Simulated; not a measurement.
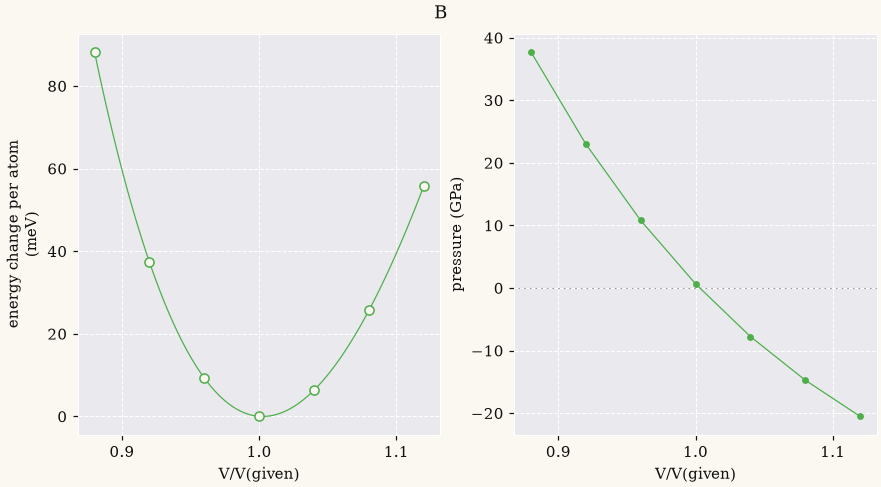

The picture above shows the energy change per atom and pressure against V/V(given) for B, space group Pm-3m (No. 221).

Structure:
```xyz
1
Lattice="1.8919 0.0000 0.0000 0.0000 1.8919 0.0000 0.0000 0.0000 1.8919" Properties=species:S:1:pos:R:3 pbc="T T T"
B     0.0000    0.0000    0.0000
```

Calculation: plane-wave DFT, scalar-relativistic PAW made under PBE with cores redone for the functional, no dispersion; the given relaxed cell is scaled uniformly, energy at zero smearing counts from the unscaled cell, pressure at the given Fermi-Dirac smearing is positive in compression. Level: revPBE, no spin polarisation.

```json
{"setting": "wave cutoff", "value": "420 eV"}
{"setting": "smearing width", "value": "0.1 eV"}
{"setting": "k mesh", "value": "18×18×18"}
```

V(given) is 6.77 Å³/atom.

**Give the fitted equation-of-state parameters.**

A third-order Birch–Murnaghan fit gives V0 = 6.79 Å³/atom, B0 = 228 GPa and B′ = 3.7.

**Read off the course of the pressure.**

It falls from 37.72 GPa at V/V(given) 0.88 to −20.53 GPa at 1.12, and changes sign near 1.00.

Run times: 7 timed runs behind this (revPBE equation of state) took 0.43 to 1.1 s of wall time each (median 0.44 s), on 2 threads of Arm Neoverse V2. The hosts were shared, and the program was a development build.
